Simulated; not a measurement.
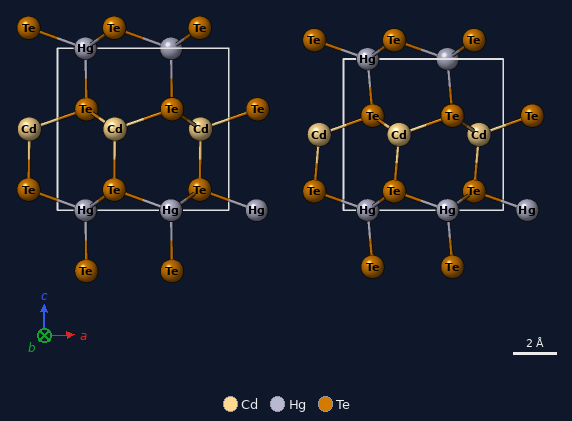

Two geometries of crystalline CdHgTe₂ (a generated structure, set up in Cm) (coarse preliminary run), drawn at one scale. One is the start of a relaxation, the other its converged end. A ball-and-stick model of the conventional cell (2 times the calculation's cell), seen along the b axis. Lengths and directions refer to the drawn axes.

Computed with an electronic-structure code, DFT PBE, scalar-relativistic, plane waves, PAW. Set-up: plane-wave cutoff 420 eV; k-point mesh 4 × 4 × 4; occupations gaussian; smearing width 0.1 eV; no spin polarisation; cell and atoms relaxed; force threshold 0.04 eV/Å; at most 70 steps.

**Which geometry has the lower energy?**

The left one is the relaxed one. The atom that moves furthest relative to the cell is a Te atom (0.11 Å roughly along +a). By element the largest moves are Te 0.11 Å, Cd 0.10 Å, Hg 0.10 Å. The volume changes by +22.3 %, with a 7.573 → 8.116 Å (+7.2 %), b 4.429 → 4.719 Å (+6.5 %), c 7.165 → 7.671 Å (+7.1 %). Some distances before and after: Hg–Te 2.700 → 2.895 Å, Hg–Te 2.681 → 2.867 Å, Cd–Te 2.681 → 2.864 Å, Cd–Te 2.700 → 2.878 Å. Among the angles between lasting bonds that change: Cd–Te–Hg 104.5° → 109.2°, Te–Cd–Te 114.4° → 109.8°, Cd–Te–Hg 104.5° → 108.3°. The space group stays Cm (No. 8). Over 3 accepted moves (4 points after the start) the energy falls by 190 meV per atom. The largest force component goes from 0.22 to 0.039 eV/Å. The pressure goes from 11.03 to 0.02 GPa. At 1 point the geometry stayed and the basis and grid were re-selected for the new cell (energy shift of 1.3 meV per atom at most each time). Cost: 28 s on 1 thread of Intel(R) Xeon(R) 6975P-C (Granite Rapids), on a shared host, peak memory 0.52 GiB.
